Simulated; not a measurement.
**Band-structure calculation, with input and output: In3GaP4 (part 1 of 2)**

- system: In3GaP4 (8 atoms in the cell)
- method: DFT, HSE06, plane waves, PAW, no spin polarisation (unnamed code)

The structure was built on a prototype by a generator; it need not be a known phase. The geometry comes from this level: r2SCAN. Figures and captions count atoms from 1; the log counts them from 0 in places.

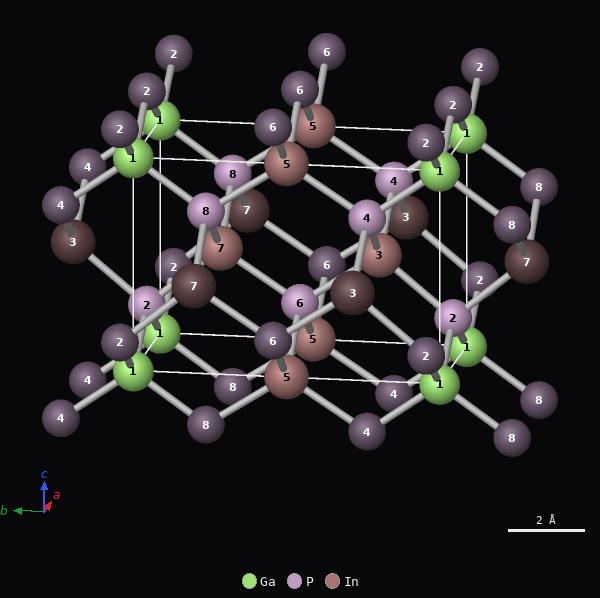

The structure (ball-and-stick view of the cell of the calculation, seen at an oblique angle; neighbours outside the cell are drawn fainter; atoms are numbered from 1 in the order of the input). An atom can appear more than once, as a periodic image. Near neighbours in the periodic cell (some may lie outside the picture): Ga has 4 P at 2.37 to 2.42 Å; P has 2 Ga at 2.42 Å and 2 In at 2.55 Å; In has 4 P at 2.54 to 2.57 Å; P has 1 Ga at 2.37 Å and 3 In at 2.55 to 2.57 Å; P has 4 In at 2.54 Å.

Input file:
```yaml
crystal:
  lattice:
    - [4.0890314001, 0.0, 0.0]
    - [0.0, 8.1951560857, 0.0]
    - [0.0, 0.0, 5.7988434845]
  atoms:
    - { symbol: Ga, position: [0.0, 0.0, -0.0029833126] }
    - { symbol: P, position: [0.5, 0.0, 0.2202250245] }
    - { symbol: In, position: [0.5, 0.2405618713, 0.4996701157] }
    - { symbol: P, position: [0.0, 0.2367587638, 0.761019157] }
    - { symbol: In, position: [0.0, 0.5, 0.0011252766] }
    - { symbol: P, position: [0.5, 0.5, 0.260254466] }
    - { symbol: In, position: [0.5, 0.7594381287, 0.4996701157] }
    - { symbol: P, position: [0.0, 0.7632412362, 0.761019157] }
kpoints:
  mp_grid: { grid: [4, 2, 4] }
  band_path:
    path:
      - [0.0, 0.0, 0.0]
      - [0.5, 0.0, 0.0]
      - [0.5, 0.5, 0.0]
      - [0.0, 0.5, 0.0]
      - [0.0, 0.0, 0.5]
      - [0.5, 0.0, 0.5]
      - [0.5, 0.5, 0.5]
      - [0.0, 0.5, 0.5]
    npoints: 1
hamiltonian:
  xc: hse06
scf:
  occupations: { method: fixed }
  n_extra_bands: 6
output:
  forces: true
  stress: true
  eigenvalues: true
```

Hardware: 4 threads of Arm Neoverse V1, 24 GiB of memory available, shared host.

Launched with:
```bash
dft run input.yaml --threads 4 --pin off --max-ram 6451MiB --backend cpu --events-out ev --progress --plain --runs-dir out
```

Output:
```
Warning: output.stress: scf.convergence.dr2_threshold = 1e-7 eV (the SCF's general default) is looser than the 8e-10 eV advised for a printed stress (1e-10 eV for each atom of the cell: 8). What an SCF threshold leaves in a stress goes as its square root, and in the free energy as the threshold itself, and one threshold admits the most on a small cell: of the crystals measured, under no hybrid functional and no lock of the moments, on runs that ended without the residual-converged pass, on stresses that held no estimate of that error, the worst erred by over 100 MPa in a component at 1e-7 eV an atom and by under 5 at 1e-10. Set scf.convergence.dr2_threshold to 8e-10 eV or tighter. The threshold is an SCF's pass mark: one that does not reach it within its budget of iterations ends unconverged, or closes short of it on a stop that the run arms, and scf.convergence.dr2_threshold's page says what that costs each kind of run
Warning: output.stress: scf.exx.energy_threshold = 1e-6 eV is looser than the 8e-8 eV advised for a stress under a hybrid functional (1e-8 eV for each atom of the cell: 8). Every SCF of the exchange loop can meet its threshold on dr2 while the loop round them stops early: no threshold on dr2 bounds what that leaves in the stress. Set scf.exx.energy_threshold to 8e-8 eV or tighter. The threshold is the loop's pass mark: a loop that does not reach it within its budget of cycles ends unconverged, and scf.exx.energy_threshold's page has the law
scf.n_extra_bands = 6 over 36 filled bands (N_el = 72.0): the run solves 42 bands
Engine: dft, aarch64-unknown-linux-gnu
Pseudopotentials: kind: paw
Pseudopotential: Ga, paw, valence charge 13, recommended cutoff 420 eV (normal), Ga.paw
Pseudopotential: P, paw, valence charge 5, recommended cutoff 420 eV (normal), P.paw
Pseudopotential: In, paw, valence charge 13, recommended cutoff 420 eV (normal), In.paw
Functional definition: HSE06
  parameter a = 0.25
  parameter omega = 0.11/bohr
  exchange = pbe_x - a*pbe_x_sr(omega) + a*exact_x_sr(omega)
  correlation = pbe_c
davidson cushion auto → on  (no smearing: the cushion is to keep the highest requested band from converging to the state above it; pin scf.eigensolver.cushion to override)
Crystal: 8 atoms, lattice volume = 194.321 Å³
Basis set: ecut = 420 eV, 3801 PW (Γ), exchange–correlation on 60×120×80 points (8 copies of the dense FFT grid, shifted against one another)
Bands: 42, of which v1, the nominal top of the filled ones, is band 36 counted from 1 (35 counted from 0)
Symmetry: 4 space group operations
Space group: Pmm2 (ITA 25), of the structure as read, at distance tolerance 5.8e-5 Å
k-points: 18 of 32 (time reversal used)
Non-local potential: Ga, projectors of the file, l = 0: 2, l = 1: 2, l = 2: 3, l = 3: 1
Non-local potential: P, projectors of the file, l = 0: 2, l = 1: 2, l = 2: 2
Non-local potential: In, projectors of the file, l = 0: 2, l = 1: 2, l = 2: 2, l = 3: 2
PAW form: soft (Blöchl's): semilocal exchange-correlation on the pseudo side does not see the compensation charge
PAW frozen core: Ga, regenerated for the run's functional, and the local potential with it (the file was generated under x = pbe(κ = 0.804, μ = 0.2195149727645171), c = pbe(β = 0.06672455060314922))
PAW frozen core: P, regenerated for the run's functional, and the local potential with it (the file was generated under x = pbe(κ = 0.804, μ = 0.2195149727645171), c = pbe(β = 0.06672455060314922))
PAW frozen core: In, regenerated for the run's functional, and the local potential with it (the file was generated under x = pbe(κ = 0.804, μ = 0.2195149727645171), c = pbe(β = 0.06672455060314922))
PAW one-centre angular grid: Ga, 590 points (default); XC on 64 Gauss nodes
PAW one-centre angular grid: P, 110 points (default); XC on 64 Gauss nodes
PAW one-centre angular grid: In, 590 points (default); XC on 64 Gauss nodes
Initial density: superposition of atomic densities (neutral atoms: chi_scale 0, normalization atom), corrected by the library's trained network
Initial wavefunctions: pseudopotential atomic-orbital guess
Functional: x = pbe(κ = 0.804, μ = 0.2195149727645171), c = pbe(β = 0.06672455060314922), warm-up for x = pbe(κ = 0.804, μ = 0.2195149727645171) + 0.25 (exact − pbe) at short range (hse, ω = 0.20786987370883472 Å⁻¹), c = pbe(β = 0.06672455060314922); HSE06 as pw.x's `hse` composes it (authors' and Libxc's form: `xc: wpbeh`)
SCF iter   1: F=—  HF=-23601.270155 eV  |F-HF|=—  |Δ(HF+E_count)|=         —  Δρ=1.77e-3  dr2=1.00e-2  ethr=1.77e-3  ⟨swp⟩=9.4  Hψ=3823  notcnv=0
preconditioner: auto → none  [insulator: Δε(μ)=0.724 eV  Ē_g=13.027 eV  n_scr=44 (ndim 8)  ℏωp=22.6 eV  f_vac=0.019]
iter 2 solved again at ethr=1.31e-6 eV; its pass at ethr=1.39e-5 eV (dr2=9.46e-4 eV) is discarded
SCF iter   2: F=—  HF=-23601.272324 eV  |F-HF|=—  |Δ(HF+E_count)|=   2.17e-3  Δρ=5.59e-4  dr2=9.39e-4  ethr=1.31e-6  ⟨swp⟩=2.4  Hψ=4652  notcnv=0  defer=3
SCF iter   3: F=—  HF=-23601.272239 eV  |F-HF|=—  |Δ(HF+E_count)|=   8.48e-5  Δρ=2.69e-4  dr2=2.10e-4  ethr=1.30e-6  ⟨swp⟩=4.2  Hψ=2020  notcnv=0  defer=1
SCF iter   4: F=—  HF=-23601.272316 eV  |F-HF|=—  |Δ(HF+E_count)|=   7.74e-5  Δρ=1.57e-4  dr2=1.58e-4  ethr=2.92e-7  ⟨swp⟩=4.9  Hψ=2119  notcnv=0
SCF iter   5: F=-23601.272310 eV  HF=-23601.272307 eV  |F-HF|=2.78e-6  |Δ(HF+E_count)|=   9.23e-6  Δρ=5.40e-5  dr2=5.40e-6  ethr=2.19e-7  ⟨swp⟩=4.2  Hψ=1869  notcnv=0
SCF 1 stopped early in 5 iterations: F = -23601.272310 eV  dr2 = 5.40e-6
  greatest PAW one-centre occupation: 0.994 electrons in one spin orbital (limit 2), on the Ga atom at site 0 (counted from 0), in its partial waves of l = 2
Initial density: handed on by an earlier stage of this run
Initial wavefunctions: those handed on with the density
Functional: x = pbe(κ = 0.804, μ = 0.2195149727645171) + 0.25 (exact − pbe) at short range (hse, ω = 0.20786987370883472 Å⁻¹), c = pbe(β = 0.06672455060314922); HSE06 as pw.x's `hse` composes it (authors' and Libxc's form: `xc: wpbeh`)
Exchange kernel: α = 0.2500, screened, ω = 0.2079 Å⁻¹, Wigner–Seitz truncation, v(0) = 1040.0440 eV·Å³, q-mesh 4×2×4, nearest image of the exchange supercell L = 16.36 Å, pair-density grid 20×36×27, without the augmentation charges, whose exchange is taken in its separable form by FFT convolution over the k-point mesh (sized by the pseudopotential files, 30×60×40 at the most), smooth part of the exact exchange by density-matrix convolution
Frozen-core exchange: fock
SCF iter   1: F=—  HF=-23615.891588 eV  |F-HF|=—  |Δ(HF+E_count)|=         —  Δρ=7.57e-3  dr2=5.32e-2  ethr=7.50e-8  ⟨swp⟩=10.6  Hψ=5854  notcnv=0
preconditioner: auto → none  [insulator: Δε(μ)=1.490 eV  Ē_g=15.145 eV  n_scr=44 (ndim 8)  ℏωp=22.6 eV  f_vac=0.015]
SCF iter   2: F=—  HF=-23615.871797 eV  |F-HF|=—  |Δ(HF+E_count)|=   1.98e-2  Δρ=1.91e-3  dr2=7.56e-3  ethr=7.50e-8  ⟨swp⟩=6.2  Hψ=3725  notcnv=0
SCF iter   3: F=—  HF=-23615.897170 eV  |F-HF|=—  |Δ(HF+E_count)|=   2.54e-2  Δρ=1.98e-3  dr2=3.75e-3  ethr=7.50e-8  ⟨swp⟩=7.3  Hψ=3892  notcnv=0  defer=6
SCF iter   4: F=—  HF=-23615.896501 eV  |F-HF|=—  |Δ(HF+E_count)|=   6.69e-4  Δρ=5.83e-4  dr2=3.62e-4  ethr=7.50e-8  ⟨swp⟩=5.0  Hψ=3060  notcnv=0
SCF iter   5: F=—  HF=-23615.897080 eV  |F-HF|=—  |Δ(HF+E_count)|=   5.79e-4  Δρ=2.56e-4  dr2=1.92e-4  ethr=7.50e-8  ⟨swp⟩=5.1  Hψ=2949  notcnv=0
SCF iter   6: F=—  HF=-23615.897060 eV  |F-HF|=—  |Δ(HF+E_count)|=   2.03e-5  Δρ=9.33e-5  dr2=1.31e-4  ethr=7.50e-8  ⟨swp⟩=5.0  Hψ=2714  notcnv=0
SCF iter   7: F=-23615.897026 eV  HF=-23615.897029 eV  |F-HF|=3.35e-6  |Δ(HF+E_count)|=   3.06e-5  Δρ=2.29e-5  dr2=8.53e-6  ethr=7.50e-8  ⟨swp⟩=4.1  Hψ=1947  notcnv=0
SCF 2 stopped early in 7 iterations: F = -23615.897026 eV  dr2 = 8.53e-6
  Residual-converged pass: ⟨swp⟩=5.0  Hψ=2680  notcnv=0  max |occ|·‖R‖ = 6.6e-6 eV (tolerance 6.7e-6 eV)  dr2=8.18e-6  dr2_onsite=1.04e-7  max |Δocc| = 0.0e0
  greatest PAW one-centre occupation: 0.995 electrons in one spin orbital (limit 2), on the Ga atom at site 0 (counted from 0), in its partial waves of l = 2
hybrid outer 1: dexx = +2.971e-2 eV, tail = 6.03e-5 eV
Exchange kernel: α = 0.2500, screened, ω = 0.2079 Å⁻¹, Wigner–Seitz truncation, v(0) = 1040.0440 eV·Å³, q-mesh 4×2×4, nearest image of the exchange supercell L = 16.36 Å, pair-density grid 20×36×27, without the augmentation charges, whose exchange is taken in its separable form by FFT convolution over the k-point mesh (sized by the pseudopotential files, 30×60×40 at the most), smooth part of the exact exchange by density-matrix convolution
Frozen-core exchange: fock
SCF iter   1: F=—  HF=-23615.896413 eV  |F-HF|=—  |Δ(HF+E_count)|=         —  Δρ=3.95e-5  dr2=3.60e-6  ethr=4.19e-7  ⟨swp⟩=3.8  Hψ=1890  notcnv=0
preconditioner: auto → none  [insulator: Δε(μ)=1.555 eV  Ē_g=15.079 eV  n_scr=44 (ndim 8)  ℏωp=22.6 eV  f_vac=0.016]
SCF iter   2: F=—  HF=-23615.896413 eV  |F-HF|=—  |Δ(HF+E_count)|=   1.84e-7  Δρ=1.28e-5  dr2=4.12e-7  ethr=3.98e-9  ⟨swp⟩=4.7  Hψ=2583  notcnv=0
SCF iter   3: F=—  HF=-23615.896415 eV  |F-HF|=—  |Δ(HF+E_count)|=   1.67e-6  Δρ=9.38e-6  dr2=2.89e-7  ethr=2.60e-10  ⟨swp⟩=5.7  Hψ=2882  notcnv=0  defer=9
SCF iter   4: F=—  HF=-23615.896415 eV  |F-HF|=—  |Δ(HF+E_count)|=   7.16e-8  Δρ=1.84e-6  dr2=1.25e-8  ethr=2.60e-10  ⟨swp⟩=3.9  Hψ=1953  notcnv=0
SCF iter   5: F=—  HF=-23615.896415 eV  |F-HF|=—  |Δ(HF+E_count)|=   5.30e-8  Δρ=1.62e-6  dr2=6.40e-9  ethr=7.78e-12  ⟨swp⟩=6.1  Hψ=2909  notcnv=0  defer=22
SCF iter   6: F=-23615.896415 eV  HF=-23615.896415 eV  |F-HF|=6.91e-11  |Δ(HF+E_count)|=   2.01e-9  Δρ=2.56e-7  dr2=4.11e-10  ethr=7.78e-12  ⟨swp⟩=3.2  Hψ=1945  notcnv=0
SCF 3 converged in 6 iterations: F = -23615.896415 eV  dr2 = 4.11e-10
  Residual-converged pass: ⟨swp⟩=3.0  Hψ=2115  notcnv=0  max |occ|·‖R‖ = 8.1e-7 eV (tolerance 8.9e-7 eV)  dr2=3.84e-10  dr2_onsite=4.04e-11  max |Δocc| = 0.0e0
```

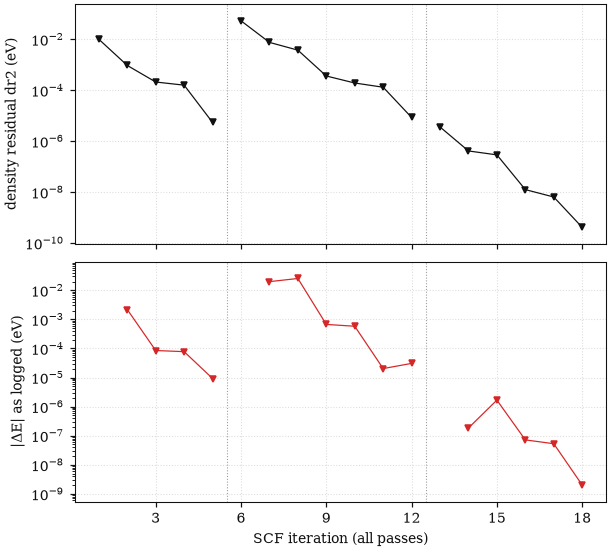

Convergence of the self-consistent field: density residual dr2 and size of the energy change against the SCF iteration. The run starts with a semilocal functional; after that each stretch between dotted lines is one SCF of the hybrid functional between two exact rebuilds of the exchange operator by the outer loop. Early passes are stopped at a loose threshold. The passes take 5, 7 and 6 iterations.

```
hybrid outer 2: dexx = +1.877e-6 eV, tail = 2.30e-8 eV, Δε = 2.43e-3 eV (about 5.40e-5 eV left of the loop's levels), ΔF = 4.88e-3 eV/Å (tail 5.05e-4)
NSCF: frozen V_eff on 8 k-points
hybrid SCF converged: 2 outer / 13 inner (+5 warm-up), last move |dexx| = 1.88e-6 eV, tail = 2.30e-8 eV
Stability not checked: this state was not tested for a lower state beside it, because the functional holds exact exchange (a hybrid, or Hartree-Fock), whose exchange loop this test does not read (fock_operator; see scf.lower_state_search)
Free energy (F): -23615.896415 eV
Frozen-core exchange: fock
Harris-Foulkes:  -23615.896415 eV  (|F-HF|=6.91e-11)
Internal energy: -23615.896415 eV  (E = F + TS)
E sigma→0 (E₀):  -23615.896415 eV
Fermi energy:    6.456152 eV
```

Cost: the HSE06 single point behind this (8 atoms in its input) took 2.7 min (wall time) on 4 threads of Arm Neoverse V1. The machine was shared, and the unnamed code was a development build.
